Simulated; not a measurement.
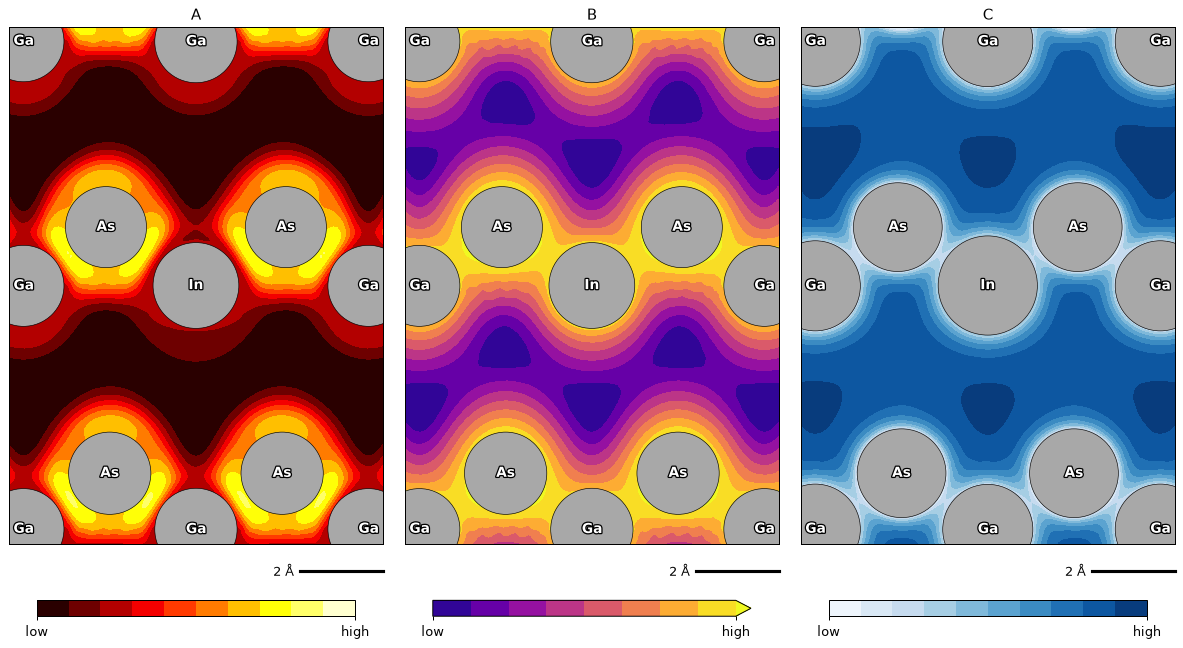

In5Ga3As8: 3 fields on the (010) plane of the conventional cell, with unlabelled colour scales. Grey discs cover the atomic cores.

Space group I-4m2; a generated structure, not necessarily the stable one.

Method: DFT HSE06, scalar-relativistic, plane waves, PAW.

**Match the panels to the quantities (electron localisation function, electrostatic potential energy of an electron and valence pseudo-density).**

Panel A: electron localisation function. Panel B: valence pseudo-density. Panel C: electrostatic potential energy of an electron (low next to the atoms, rising into the space between them). From the grid: Ga–As (2.45 Å): ρ is about 0.5 e/Å³ halfway; the ELF peaks at about 0.80 between the atoms (a shared electron pair). In–As (2.60 Å): ρ is about 0.44 e/Å³ halfway; the ELF peaks at about 0.75 between the atoms, as expected for a covalent bond.

Time and hardware: the HSE06 single point behind this (16 atoms in its input) took 7.6 min on 16 threads of AMD EPYC (Zen 3), with a peak memory of 7.2 GiB. The host was shared with other jobs. The program was a development build.
